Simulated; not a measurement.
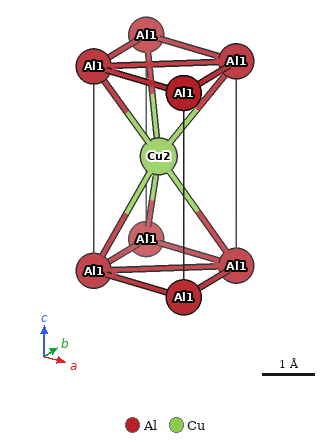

The input geometry of the first run (ball-and-stick view of the cell of the calculation, seen slightly off an axis; atoms are numbered from 1 in the order of the input). Near neighbours in the crystal (not all of them lie inside the picture): Al has 6 Al at 2.79 Å and 6 Cu at 2.60 Å; Cu has 6 Al at 2.60 Å and 6 Cu at 2.79 Å.

# AlCu: a changed input and its effect

System: AlCu (P-6m2, 2 atoms in the cell).
Method of the first run: DFT r2SCAN, scalar-relativistic, plane waves, PAW, no spin polarisation.

The structure was made by a generator, so it may or may not be a known phase. Text and figures count atoms from 1; the logs count them from 0 in places.

**Input, the first run**
```yaml
crystal:
  lattice:
    - [2.7915402411, 0.0, 0.0]
    - [-1.3957701205, 2.4175447644, 0.0]
    - [0.0, 0.0, 4.0710011]
  atoms:
    - { symbol: Al, position: [0.0, 0.0, 0.0] }
    - { symbol: Cu, position: [0.3333333333, 0.6666666667, 0.5] }
basis:
  ecutwfc: 500
kpoints:
  mp_grid: { grid: [24, 24, 14] }
  band_path:
    path:
      - [[0.0, 0.0, 0.0], [0.5, 0.0, 0.0], [0.33333333, 0.33333333, 0.0], [0.0, 0.0, 0.0], [0.0, 0.0, 0.5], [0.5, 0.0, 0.5], [0.33333333, 0.33333333, 0.5], [0.0, 0.0, 0.5]]
      - [[0.5, 0.0, 0.5], [0.5, 0.0, 0.0]]
      - [[0.33333333, 0.33333333, 0.5], [0.33333333, 0.33333333, 0.0]]
    npoints: 14
hamiltonian:
  xc: r2scan
scf:
  occupations: { method: gaussian, width: 0.1 }
  n_extra_bands: 6
output:
  forces: true
  stress: true
  eigenvalues: true
  populations: true
  dos: { projected: true, de: 0.02, nscf_kmesh: { grid: [29, 29, 17] } }
  bader: true
  write_density: true
  write_potential: true
  elf: true
  volumetric_format: npy
```

Launched with:
```bash
dft run input.yaml --threads 1 --pin off --max-ram 3072MiB --backend cpu --events-out ev --progress --plain --runs-dir out
```

Hardware: 1 thread of Arm Neoverse V2, 24 GiB of memory available, shared host.

**Output, shortened to warnings, some set-up lines, iterations and results (the first run)**
```
Basis set: ecut = 500 eV, 699 PW (Γ), exchange–correlation on 96×96×120 points (64 copies of the dense FFT grid, shifted against one another)
Symmetry: 12 space group operations
k-points: 488 of 8064 (time reversal used)
Initial density: superposition of atomic densities (neutral atoms: chi_scale 0, normalization atom), corrected by the library's trained network
[...]
SCF iter   1: F=—  HF=-7171.934290 eV  |F-HF|=—  |Δ(HF+E_count)|=         —  Δρ=3.35e-2  dr2=1.97e-1  dr2_τ=5.97e-3  ethr=1.77e-3  ⟨swp⟩=4.8  Hψ=37254  notcnv=0  defer=92
SCF iter   2: F=—  HF=-7171.934967 eV  |F-HF|=—  |Δ(HF+E_count)|=   6.77e-4  Δρ=1.88e-2  dr2=4.78e-2  dr2_τ=1.33e-3  ethr=8.94e-4  ⟨swp⟩=2.0  Hψ=17266  notcnv=0  defer=685
SCF iter   3: F=—  HF=-7171.912628 eV  |F-HF|=—  |Δ(HF+E_count)|=   2.23e-2  Δρ=4.01e-3  dr2=3.37e-3  dr2_τ=2.51e-5  ethr=2.17e-4  ⟨swp⟩=2.2  Hψ=13338  notcnv=0  defer=685
SCF iter   4: F=—  HF=-7171.911695 eV  |F-HF|=—  |Δ(HF+E_count)|=   9.33e-4  Δρ=5.19e-4  dr2=4.05e-5  dr2_τ=2.01e-6  ethr=1.53e-5  ⟨swp⟩=2.1  Hψ=13762  notcnv=0  defer=685
SCF iter   5: F=—  HF=-7171.911770 eV  |F-HF|=—  |Δ(HF+E_count)|=   7.49e-5  Δρ=4.15e-4  dr2=3.52e-5  dr2_τ=1.57e-7  ethr=1.84e-7  ⟨swp⟩=2.0  Hψ=11014  notcnv=0  defer=685
SCF iter   6: F=—  HF=-7171.911777 eV  |F-HF|=—  |Δ(HF+E_count)|=   7.55e-6  Δρ=8.87e-5  dr2=2.09e-6  dr2_τ=1.41e-8  ethr=1.60e-7  ⟨swp⟩=2.0  Hψ=10431  notcnv=0  defer=685
SCF iter   7: F=-7171.911777 eV  HF=-7171.911777 eV  |F-HF|=3.85e-8  |Δ(HF+E_count)|=   2.30e-7  Δρ=7.11e-6  dr2=4.57e-8  dr2_τ=4.11e-10  ethr=4.55e-10  ⟨swp⟩=10.2  Hψ=51424  …
SCF 1 converged in 7 iterations: F = -7171.911777 eV  dr2 = 4.57e-8
NSCF: frozen V_eff on 129 k-points
NSCF: frozen V_eff on 765 k-points
SCF converged after 7 iterations
Free energy (F): -7171.911777 eV
Harris-Foulkes:  -7171.911777 eV  (|F-HF|=3.85e-8)
Internal energy: -7171.909381 eV  (E = F + TS)
E sigma→0 (E₀):  -7171.910579 eV
Entropy (-TS):   -0.002396 eV (-1.198 meV/atom)
Fermi energy:    12.436640 eV
--- Per-component energies (eV) ---
  E_band       = -462.294428
  E_kinetic    = 322.892417
  E_local      = -5493.203890  (includes V_loc(G=0)·N_el)
  E_nonlocal   = 404.205310
  E_hartree    = 2471.858901
  E_xc         = -120.729608
  E_vxc        = -156.384170  (∫ρ·V_xc dr)
  E_paw        = -2150.905927  (= ΣΔE_a)
  E_vpaw       = -493.917614  (= ΣTr[D̂ρ^β])
  E_aug_tail   = 0.000150  (compensation charges beyond the density's cutoff)
  E_vtau       = 10.384831  (kinetic-family band-sum trace: ∫τ·v_τ [+ j·A + Jᵃ·Aᵃ] dr)
  E_ewald      = -2605.665519
  E_core_change = -0.361216  (= ΣΔE_core)
  E_smearing   = -0.002396  (= −TS)
  E_closure    = -0.000000  (closes the sum)
  Σ components = -7171.911777   (vs F -7171.911777, Δ=0.00e0)
--- Forces (eV/Å), atoms counted from 1 ---
  atom   1  Al     0.00000000     0.00000000     0.00000000
  atom   2  Cu     0.00000000    -0.00000000    -0.00000000
  max |Σ_I F_I| component: 1.02e-16 eV/Å
--- Stress (GPa, compression-positive) ---
       -4.021281       0.000000       0.000000
        0.000000      -4.021281       0.000000
        0.000000       0.000000      -3.764726
  P = ⅓ Tr σ = -3.9358 GPa (-39.358 kbar)
--- Löwdin populations: 2 sites ---
  site symbol       q [e]
     0     Al      3.4870
     1     Cu     18.3513
  spilling = 0.007353 (of n_electrons = 22.000000)
--- Bader charges: 2 sites ---
  site symbol  charge [e]  shift [e]
     0     Al      0.8691     0.0005
     1     Cu     -0.8691     0.0005
  estimated error of the sums over rays = 3.4e-4 e
```

The input of the second run differs as follows (lines with − go, lines with + come):
```diff
-  ecutwfc: 500
+  ecutwfc: 420
-  xc: r2scan
+  xc: pbe
```

What does this change do to the results?

The total energies belong to different methods, so their difference says nothing on which is more stable or more accurate. The pressure goes from −3.94 to 0.01 GPa. The functional changes from r2SCAN to PBE. The SCF takes 6 iterations against 7. The plane waves at Γ go from 699 to 553. On the same kind of shared host the second run took about 0.53 times as long.

**Output, shortened to warnings, some set-up lines, iterations and results (the second run)**
```
Basis set: ecut = 420 eV, 553 PW (Γ), exchange–correlation on 40×40×60 points (8 copies of the dense FFT grid, shifted against one another)
Symmetry: 12 space group operations
k-points: 488 of 8064 (time reversal used)
Initial density: superposition of atomic densities (neutral atoms: chi_scale 0, normalization atom), corrected by the library's trained network
[...]
SCF iter   1: F=—  HF=-7162.938648 eV  |F-HF|=—  |Δ(HF+E_count)|=         —  Δρ=3.72e-3  dr2=2.41e-3  ethr=1.77e-3  ⟨swp⟩=4.7  Hψ=36664  notcnv=0  defer=48
SCF iter   2: F=—  HF=-7162.938283 eV  |F-HF|=—  |Δ(HF+E_count)|=   3.65e-4  Δρ=1.36e-3  dr2=8.09e-4  ethr=1.10e-5  ⟨swp⟩=2.5  Hψ=15319  notcnv=0  defer=96
SCF iter   3: F=—  HF=-7162.938049 eV  |F-HF|=—  |Δ(HF+E_count)|=   2.34e-4  Δρ=4.37e-4  dr2=2.15e-5  ethr=3.68e-6  ⟨swp⟩=1.9  Hψ=8767  notcnv=0  defer=96
SCF iter   4: F=—  HF=-7162.938083 eV  |F-HF|=—  |Δ(HF+E_count)|=   3.35e-5  Δρ=1.79e-4  dr2=4.12e-6  ethr=9.78e-8  ⟨swp⟩=2.1  Hψ=11108  notcnv=0  defer=96
SCF iter   5: F=—  HF=-7162.938083 eV  |F-HF|=—  |Δ(HF+E_count)|=   3.46e-7  Δρ=3.05e-5  dr2=1.19e-7  ethr=1.87e-8  ⟨swp⟩=2.0  Hψ=10552  notcnv=0  defer=96
SCF iter   6: F=-7162.938083 eV  HF=-7162.938083 eV  |F-HF|=1.31e-10  |Δ(HF+E_count)|=   8.00e-8  Δρ=3.16e-6  dr2=9.41e-10  ethr=4.55e-10  ⟨swp⟩=10.2  Hψ=47648  notcnv=0
SCF 1 converged in 6 iterations: F = -7162.938083 eV  dr2 = 9.41e-10
NSCF: frozen V_eff on 129 k-points
NSCF: frozen V_eff on 765 k-points
SCF converged after 6 iterations
Free energy (F): -7162.938083 eV
Harris-Foulkes:  -7162.938083 eV  (|F-HF|=1.31e-10)
Internal energy: -7162.935801 eV  (E = F + TS)
E sigma→0 (E₀):  -7162.936942 eV
Entropy (-TS):   -0.002283 eV (-1.141 meV/atom)
Fermi energy:    12.501045 eV
--- Per-component energies (eV) ---
  E_band       = -435.933164
  E_kinetic    = 323.160334
  E_local      = -5481.870701  (includes V_loc(G=0)·N_el)
  E_nonlocal   = 399.348057
  E_hartree    = 2461.659966
  E_xc         = -129.684477
  E_vxc        = -145.045205  (∫ρ·V_xc dr)
  E_paw        = -2129.883771  (= ΣΔE_a)
  E_vpaw       = -454.847900  (= ΣTr[D̂ρ^β])
  E_aug_tail   = 0.000310  (compensation charges beyond the density's cutoff)
  E_ewald      = -2605.665519
  E_smearing   = -0.002283  (= −TS)
  E_closure    = -0.000000  (closes the sum)
  Σ components = -7162.938083   (vs F -7162.938083, Δ=0.00e0)
--- Forces (eV/Å), atoms counted from 1 ---
  atom   1  Al    -0.00000000     0.00000000     0.00000000
  atom   2  Cu     0.00000000    -0.00000000    -0.00000000
  max |Σ_I F_I| component: 3.24e-17 eV/Å
--- Stress (GPa, compression-positive) ---
        0.011099      -0.000000       0.000000
        0.000000       0.011099       0.000000
        0.000000       0.000000       0.021898
  P = ⅓ Tr σ = 0.0147 GPa (0.147 kbar)
--- Löwdin populations: 2 sites ---
  site symbol       q [e]
     0     Al      3.4890
     1     Cu     18.3592
  spilling = 0.006900 (of n_electrons = 22.000000)
--- Bader charges: 2 sites ---
  site symbol  charge [e]  shift [e]
     0     Al      0.7981     0.0002
     1     Cu     -0.7981     0.0002
  estimated error of the sums over rays = 2.8e-4 e
```

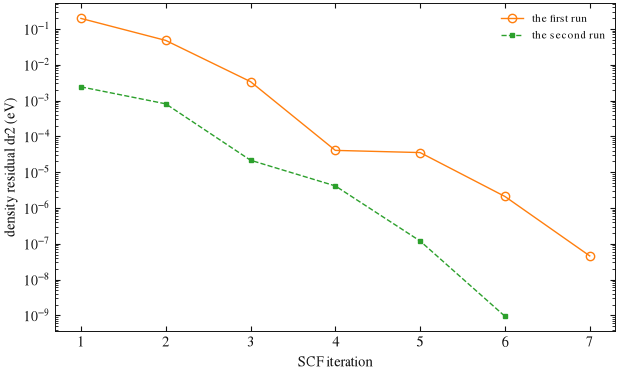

Convergence of the two runs: density residual dr2 against the SCF iteration. The first run takes 7 iterations in all, and the second run takes 6.

**The two runs side by side**

```tsv
quantity	the first run	the second run
outcome	converged	converged
free energy per atom (eV)	−3585.9559	−3581.4690
energy per atom, smearing taken to zero (eV)	−3585.9553	−3581.4685
gap on the mesh (eV)	0.00	0.00
pressure (GPa)	−3.94	0.01
largest force (eV/Å)	0.000	0.000
SCF iterations	7	6
irreducible k-points	488	488
plane waves at Γ	699	553
wall time (shared host)	98 s	52 s
```
